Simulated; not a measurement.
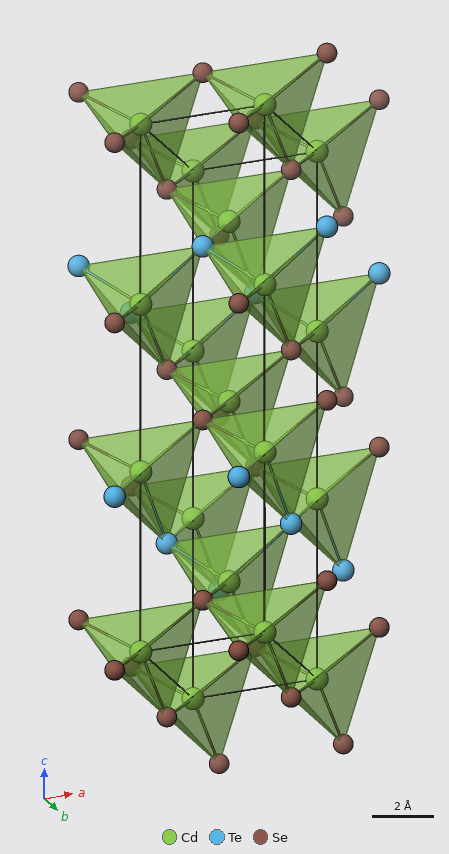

We look at a polyhedral model of the crystal from a general direction. Atoms at the boundary of the conventional unit cell (the box) are drawn once for each face, edge or corner they touch. A few atoms beyond the faces are included.

Cd3TeSe2, space group I-4m2 (No. 119), a = 4.49 Å, b = 4.49 Å, c = 18.96 Å, α = 90.00°, β = 90.00°, γ = 90.00°.

Computational set-up: unnamed code, DFT PBE, scalar-relativistic, plane waves, PAW, a 420 eV plane-wave basis, k-points about 0.17 Å⁻¹ apart, Gaussian smearing of 0.02 eV, no spin polarisation.

Question: Classify it as metallic or gapped, with the value.

Answer: A semiconductor at this level, with a gap of 0.39 eV on the k-mesh (the true edges may lie between mesh points, so the gap can be somewhat smaller).

It goes back to a structure type filled with these elements by a generator (whether the compound takes this form wasn't checked). Earlier steps of the study, as a rule a relaxation of our own, may have changed the cell and positions, so they can lie some per cent off the listed ones. It went into a calculation with the program.

The run behind this (6 atoms in its input, 3 SCF iterations) took 28 s of wall time on 4 threads of Intel Xeon 6975P-C (Granite Rapids), with a peak memory of 1.6 GiB. The host was shared, so the time is rough. The program was a development build.
